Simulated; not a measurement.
**Two runs on Co**

System: Co (2 atoms in the cell).
Method of the first run: DFT, RPBE, plane waves (420 eV) with PAW, scalar-relativistic, no spin polarisation.

Text and figures count atoms from 1; the logs count them from 0 in places.

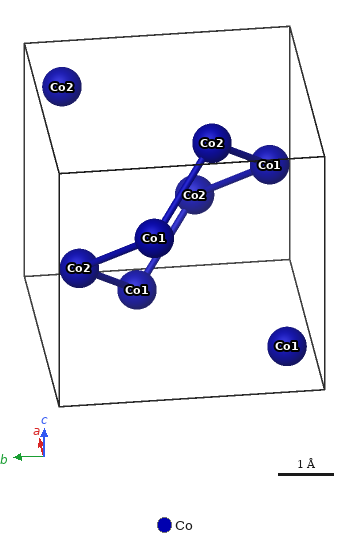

**Figure 1.** The structure as given in the input (ball-and-stick view of the cell 4 times as large as that of the calculation, set on its symmetry axes, seen at an oblique angle; atoms are numbered from 1 in the order of the input). Near neighbours in the crystal (not all of them lie inside the picture): Co has 4 Co at 2.12 Å.

**Input file, the first run**
```yaml
crystal:
  lattice:
    - [0.0, 2.4527638596, 2.4527638596]
    - [2.4527638596, 0.0, 2.4527638596]
    - [2.4527638596, 2.4527638596, 0.0]
  atoms:
    - { symbol: Co, position: [0.125, 0.125, 0.125] }
    - { symbol: Co, position: [0.875, 0.875, 0.875] }
hamiltonian:
  xc: rpbe
  pseudopotentials:
    kind: paw
    paw:
      Co: "pseudopotentials/Co.paw"
basis:
  ecutwfc: 420
  fft_grid_basis: typed
kpoints:
  mp_grid: { grid: [12, 12, 12], shift: [0, 0, 0] }
magnetization:
  spin_polarized: false
scf:
  occupations: { method: fermi_dirac, width: 0.1 }
  lower_state_search: "off"
output:
  stress: true
  write_density: true
  write_potential: true
  elf: true
  volumetric_format: npy
```

Hardware: 2 threads of an Arm (aarch64) CPU, shared host.

**Output, shortened to warnings, some set-up lines, iterations and results (the first run)**
```
Basis set: ecut = 420 eV, 561 PW (Γ)
Symmetry: 48 space group operations
k-points: 72 of 1728
Initial density: superposition of atomic densities (neutral atoms: chi_scale 0, normalization atom), corrected by the library's trained network
[...]
SCF iter   1: F=—  HF=-10259.438311 eV  |F-HF|=—  |Δ(HF+E_count)|=         —  Δρ=1.99e-2  dr2=6.91e-2  ethr=1.77e-3  ⟨swp⟩=5.6  Hψ=5796  notcnv=0
SCF iter   2: F=—  HF=-10259.429515 eV  |F-HF|=—  |Δ(HF+E_count)|=   8.80e-3  Δρ=4.68e-3  dr2=4.85e-3  ethr=2.03e-4  ⟨swp⟩=2.9  Hψ=2825  notcnv=0
SCF iter   3: F=—  HF=-10259.428920 eV  |F-HF|=—  |Δ(HF+E_count)|=   5.95e-4  Δρ=1.89e-3  dr2=8.96e-4  ethr=1.43e-5  ⟨swp⟩=1.1  Hψ=1518  notcnv=0
SCF iter   4: F=—  HF=-10259.428894 eV  |F-HF|=—  |Δ(HF+E_count)|=   2.67e-5  Δρ=4.10e-4  dr2=1.90e-5  ethr=2.63e-6  ⟨swp⟩=2.0  Hψ=2108  notcnv=0
SCF iter   5: F=—  HF=-10259.428910 eV  |F-HF|=—  |Δ(HF+E_count)|=   1.67e-5  Δρ=8.69e-5  dr2=2.24e-6  ethr=5.59e-8  ⟨swp⟩=2.0  Hψ=2753  notcnv=0
SCF iter   6: F=—  HF=-10259.428911 eV  |F-HF|=—  |Δ(HF+E_count)|=   4.12e-7  Δρ=2.65e-5  dr2=2.08e-7  ethr=6.58e-9  ⟨swp⟩=2.0  Hψ=1878  notcnv=0
SCF iter   7: F=-10259.428911 eV  HF=-10259.428911 eV  |F-HF|=5.56e-9  |Δ(HF+E_count)|=   1.59e-8  Δρ=6.02e-6  dr2=7.89e-9  ethr=2.94e-10  ⟨swp⟩=8.1  Hψ=9616  notcnv=0
SCF 1 converged in 7 iterations: F = -10259.428911 eV  dr2 = 7.89e-9
SCF converged after 7 iterations
Free energy (F): -10259.428911 eV
Harris-Foulkes:  -10259.428911 eV  (|F-HF|=5.56e-9)
Internal energy: -10259.290212 eV  (E = F + TS)
E sigma→0 (E₀):  -10259.359561 eV
Entropy (-TS):   -0.138699 eV (-69.349 meV/atom)
Fermi energy:    12.742621 eV
--- Per-component energies (eV) ---
  E_band       = -693.044698
  E_kinetic    = 912.649718
  E_local      = -7181.986605  (includes V_loc(G=0)·N_el)
  E_nonlocal   = 912.285040
  E_hartree    = 3031.132223
  E_xc         = -316.837571
  E_vxc        = -408.010354  (∫ρ·V_xc dr)
  E_paw        = -3046.667805  (= ΣΔE_a)
  E_vpaw       = -990.248404  (= ΣTr[D̂ρ^β])
  E_aug_tail   = 0.000163  (compensation charges beyond the density's cutoff)
  E_ewald      = -4569.772736
  E_core_change = -0.092639  (= ΣΔE_core)
  E_smearing   = -0.138699  (= −TS)
  E_closure    = 0.000000  (closes the sum)
  Σ components = -10259.428911   (vs F -10259.428911, Δ=0.00e0)
--- Stress (GPa, compression-positive) ---
        5.308211      -0.000000       0.000000
        0.000000       5.308211       0.000000
       -0.000000       0.000000       5.308211
  P = ⅓ Tr σ = 5.3082 GPa (53.082 kbar)
```

For the second run the input was changed thus:
```diff
-    - [0.0, 2.4527638596, 2.4527638596]
-    - [2.4527638596, 0.0, 2.4527638596]
-    - [2.4527638596, 2.4527638596, 0.0]
+    - [0.0, 2.4863675403, 2.4863675403]
+    - [2.4863675403, 0.0, 2.4863675403]
+    - [2.4863675403, 2.4863675403, 0.0]
```

How does the second run compare with the first run?

With the same functional and potentials, the second run lies 9.8 meV per atom lower. The pressure goes from 5.31 to 0.00 GPa. The volume per atom goes from 14.76 to 15.37 Å³. The cell is scaled evenly with the atoms at fixed fractional positions, so −ΔP/Δ ln V estimates the bulk modulus midway between the two volumes: about 130 GPa. The number of SCF iterations is the same. The plane waves at Γ go from 561 to 609.

**Output, shortened to warnings, some set-up lines, iterations and results (the second run)**
```
Basis set: ecut = 420 eV, 609 PW (Γ)
Symmetry: 48 space group operations
k-points: 72 of 1728
Initial density: superposition of atomic densities (neutral atoms: chi_scale 0, normalization atom), corrected by the library's trained network
[...]
SCF iter   1: F=—  HF=-10259.457435 eV  |F-HF|=—  |Δ(HF+E_count)|=         —  Δρ=1.96e-2  dr2=6.98e-2  ethr=1.77e-3  ⟨swp⟩=5.6  Hψ=5810  notcnv=0
SCF iter   2: F=—  HF=-10259.448829 eV  |F-HF|=—  |Δ(HF+E_count)|=   8.61e-3  Δρ=4.57e-3  dr2=4.75e-3  ethr=2.05e-4  ⟨swp⟩=2.9  Hψ=2831  notcnv=0
SCF iter   3: F=—  HF=-10259.448414 eV  |F-HF|=—  |Δ(HF+E_count)|=   4.15e-4  Δρ=1.84e-3  dr2=8.75e-4  ethr=1.40e-5  ⟨swp⟩=1.1  Hψ=1517  notcnv=0
SCF iter   4: F=—  HF=-10259.448424 eV  |F-HF|=—  |Δ(HF+E_count)|=   9.43e-6  Δρ=3.80e-4  dr2=1.68e-5  ethr=2.57e-6  ⟨swp⟩=2.1  Hψ=2105  notcnv=0
SCF iter   5: F=—  HF=-10259.448450 eV  |F-HF|=—  |Δ(HF+E_count)|=   2.62e-5  Δρ=8.02e-5  dr2=1.84e-6  ethr=4.95e-8  ⟨swp⟩=2.0  Hψ=2755  notcnv=0
SCF iter   6: F=—  HF=-10259.448451 eV  |F-HF|=—  |Δ(HF+E_count)|=   7.05e-7  Δρ=2.62e-5  dr2=1.96e-7  ethr=5.40e-9  ⟨swp⟩=2.0  Hψ=1989  notcnv=0
SCF iter   7: F=-10259.448451 eV  HF=-10259.448451 eV  |F-HF|=3.59e-9  |Δ(HF+E_count)|=   4.94e-9  Δρ=5.03e-6  dr2=6.02e-9  ethr=2.94e-10  ⟨swp⟩=8.0  Hψ=9613  notcnv=0
SCF 1 converged in 7 iterations: F = -10259.448451 eV  dr2 = 6.02e-9
SCF converged after 7 iterations
Free energy (F): -10259.448451 eV
Harris-Foulkes:  -10259.448451 eV  (|F-HF|=3.59e-9)
Internal energy: -10259.300959 eV  (E = F + TS)
E sigma→0 (E₀):  -10259.374705 eV
Entropy (-TS):   -0.147492 eV (-73.746 meV/atom)
Fermi energy:    12.036251 eV
--- Per-component energies (eV) ---
  E_band       = -713.700840
  E_kinetic    = 910.683379
  E_local      = -7283.041590  (includes V_loc(G=0)·N_el)
  E_nonlocal   = 912.030033
  E_hartree    = 3071.372442
  E_xc         = -316.153327
  E_vxc        = -407.049009  (∫ρ·V_xc dr)
  E_paw        = -3046.087925  (= ΣΔE_a)
  E_vpaw       = -989.069216  (= ΣTr[D̂ρ^β])
  E_aug_tail   = 0.000149  (compensation charges beyond the density's cutoff)
  E_ewald      = -4508.011479
  E_core_change = -0.092639  (= ΣΔE_core)
  E_smearing   = -0.147492  (= −TS)
  E_closure    = -0.000000  (closes the sum)
  Σ components = -10259.448451   (vs F -10259.448451, Δ=0.00e0)
--- Stress (GPa, compression-positive) ---
       -0.003537       0.000000      -0.000000
       -0.000000      -0.003537      -0.000000
        0.000000      -0.000000      -0.003537
  P = ⅓ Tr σ = -0.0035 GPa (-0.035 kbar)
```

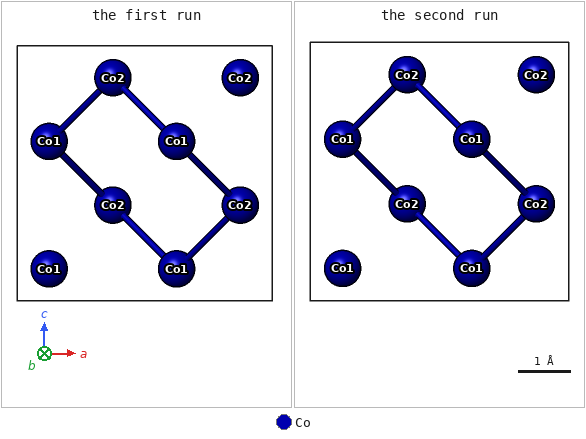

**Figure 2.** The two input geometries at one scale (ball-and-stick view of the cell 4 times as large as that of the calculation, set on its symmetry axes, along the b axis). The atoms keep their places relative to the cell (all moves are under 0.005 Å). The drawn cell changes as follows: a = b = c 4.906 → 4.973 Å (+1.4 %); the volume changes by +4.2 %. Among the contacts that change: Co1–Co2 2.124 → 2.153 Å.

**The two runs side by side**

```tsv
quantity	the first run	the second run
outcome	converged	converged
free energy per atom (eV)	−5129.7145	−5129.7242
energy per atom, smearing taken to zero (eV)	−5129.6798	−5129.6874
pressure (GPa)	5.31	0.00
volume per atom (Å³)	14.76	15.37
SCF iterations	7	7
irreducible k-points	72	72
plane waves at Γ	561	609
wall time (shared host)	1.3 s	1.3 s
```

For both runs: The run has no spin polarisation, so a magnetic state may lie lower. For the first run: The cell is under a pressure of 5.3 GPa at this level, so it is not at its volume of zero pressure.
